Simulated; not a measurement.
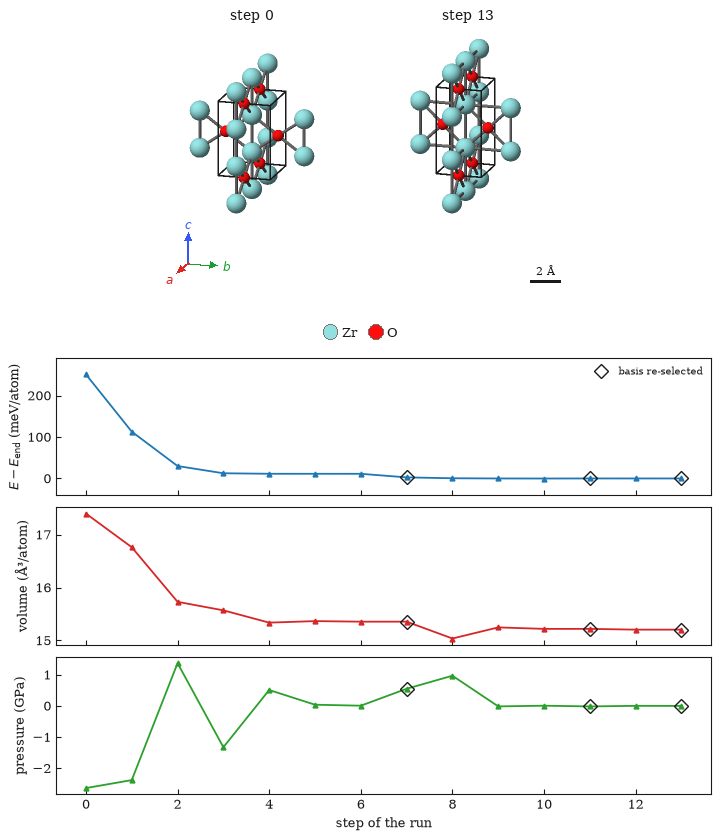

First and last geometry of a relaxation of solid ZrO (a generated structure, set up in P4_2/mmc), with the history of the run. The picture is a ball-and-stick view of the cell of the calculation, seen slightly off an axis.

These are results of DFT PBE, scalar-relativistic, plane waves, PAW, not measurements.

Input file:
```yaml
crystal:
  lattice:
    - [3.66443666, 0.0, 0.0]
    - [0.0, 3.66443666, 0.0]
    - [0.0, 0.0, 5.18229602]
  atoms:
    - { symbol: Zr, position: [0.5, 0.5, 0.25] }
    - { symbol: Zr, position: [0.5, 0.5, 0.75] }
    - { symbol: O, position: [0.0, 0.5, 0.0] }
    - { symbol: O, position: [0.5, 0.0, 0.5] }
basis:
  ecutwfc: 420
kpoints:
  mp_grid: { grid: [12, 12, 10] }
hamiltonian:
  xc: pbe
scf:
  occupations: { method: gaussian, width: 0.1 }
output:
  forces: true
  stress: true
  eigenvalues: true
relax:
  adjacent_minimum: "off"
  f_tol: 0.01
  max_steps: 80
  cell: { stress_tol: 0.05 }
```

Launched with:
```bash
dft run input.yaml --threads 1 --pin off --max-ram 2048MiB --backend cpu --events-out ev --progress --plain --runs-dir out
```

Did the run converge, and what did it change?

Answer. It converged. No atom moves by more than 0.005 Å relative to the cell. The volume changes by −12.6 %, with a = b 3.664 → 3.172 Å (−13.4 %), c 5.182 → 6.043 Å (+16.6 %). Near-neighbour distances that change, for instance: Zr1–Zr1 3.664 → 3.172 Å, Zr1–Zr2 2.591 → 3.021 Å, Zr1–O3 2.244 → 2.190 Å. Bond angles that change, for instance: Zr1–O3–Zr2 70.5° → 87.2°, O3–Zr1–O3 109.5° → 92.8°, Zr1–O3–Zr1 109.5° → 92.8°. The space group stays P4_2/mmc (No. 131). Over 10 accepted moves (13 points after the start) the energy falls by 251 meV per atom. All forces vanish by symmetry, so only the cell relaxes. Pressure: −2.64 GPa at the start and 0.00 GPa at the end. At 3 points the geometry stayed and the basis and grid were re-selected for the new cell (energy shift of 8.6 meV per atom at most each time). Cost: 95 s on 1 thread of Intel(R) Xeon(R) 6975P-C (Granite Rapids), with other jobs on the host, peak memory 0.56 GiB.
